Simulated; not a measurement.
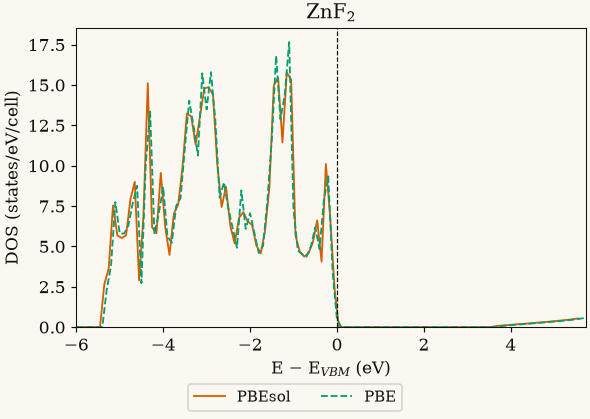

Total densities of states of ZnF2, space group I4_1/amd (No. 141), 6 atoms in the cell, by two methods on the same cell. Each is counted from its own valence-band top.

> What changes from one method to the other?

PBEsol gives a gap of 3.52 eV and PBE gives a gap of 3.63 eV.

Settings. PBEsol: DFT PBEsol, scalar-relativistic, plane waves, PAW, no spin polarisation, 8×8×8 k mesh, 420 eV cutoff, Gaussian smearing of 0.02 eV. PBE: DFT PBE, scalar-relativistic, plane waves, PAW, no spin polarisation, 8×8×8 k mesh, 420 eV cutoff.

The structure is an invented one, so it need not be a known or stable phase.

Wall-clock times with 6 atoms in the input: PBE single point, 69 s; PBEsol single point, 78 s. They ran on one thread of Arm Neoverse V2. This isn't a like-for-like benchmark. The hosts were shared, and the program was a development build.
